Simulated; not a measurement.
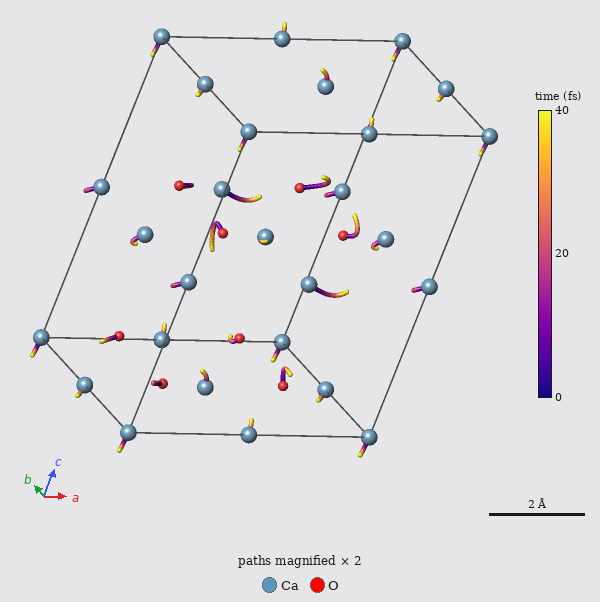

A Born-Oppenheimer molecular dynamics run of a 16-atom cell of CaO (built on the zincblende type), 40 fs long. Dots mark each atom's position at evenly spaced times, coloured by time; spheres stand at the starting positions. The excursions are magnified 2 times. Seen from a free direction in the reduced simulation cell.

Method: DFT, PBEsol, plane waves, PAW. Set-up: plane-wave cutoff 420 eV; k-point mesh 2 × 2 × 2; Fermi-Dirac smearing 0.112 eV; constant energy (NVE); velocities drawn for 1300 K; time step 1 fs.

Input file:
```yaml
crystal:
  lattice:
    - [0.0, 5.2134634832, 5.2134634832]
    - [5.2134634832, 0.0, 5.2134634832]
    - [5.2134634832, 5.2134634832, 0.0]
  atoms:
    - { symbol: Ca, position: [0.0, 0.0, 0.0] }
    - { symbol: O, position: [0.125, 0.125, 0.125] }
    - { symbol: Ca, position: [0.0, 0.0, 0.5] }
    - { symbol: O, position: [0.125, 0.125, 0.625] }
    - { symbol: Ca, position: [0.0, 0.5, 0.0] }
    - { symbol: O, position: [0.125, 0.625, 0.125] }
    - { symbol: Ca, position: [0.0, 0.5, 0.5] }
    - { symbol: O, position: [0.125, 0.625, 0.625] }
    - { symbol: Ca, position: [0.5, 0.0, 0.0] }
    - { symbol: O, position: [0.625, 0.125, 0.125] }
    - { symbol: Ca, position: [0.5, 0.0, 0.5] }
    - { symbol: O, position: [0.625, 0.125, 0.625] }
    - { symbol: Ca, position: [0.5, 0.5, 0.0] }
    - { symbol: O, position: [0.625, 0.625, 0.125] }
    - { symbol: Ca, position: [0.5, 0.5, 0.5] }
    - { symbol: O, position: [0.625, 0.625, 0.625] }
kpoints:
  mp_grid: { grid: [2, 2, 2] }
hamiltonian:
  xc: pbesol
scf:
  occupations: { method: fermi_dirac, width: 0.112 }
md:
  ensemble: nve
  temperature: 1300
  timestep: 1.0
  n_steps: 40
  initial_velocities: maxwell_boltzmann
  seed: 5646
```

Run as
```bash
dft run input.yaml --threads 4 --pin off --max-ram 3686MiB --backend cpu --events-out ev --progress --plain --runs-dir out
```

Describe the motion.

Answer. In the second half of the run the atoms are, in the root-mean-square, this far from where they began (common drift taken out): O 0.22 Å, Ca 0.19 Å. The run lasts only 40 fs, too short to tell vibration from diffusion. Over the second half the temperature averages 478 K (spread ±108 K). The first frame carries almost no forces, so kinetic energy first flows into potential energy: the temperature drops from 1300 to 357 K within 24 fs, and without a thermostat its mean stays below the start. The potential energy still changes at the end, so equilibrium isn't shown. The potential energy in the second half lies on average 99.7 meV per atom above the first frame.

The PBEsol dynamics run behind this (16 atoms in its input) took 2.1 min of wall time on 4 threads of Arm Neoverse N1, with a peak memory of 0.88 GiB. The host was shared with other jobs. The program was a development build.
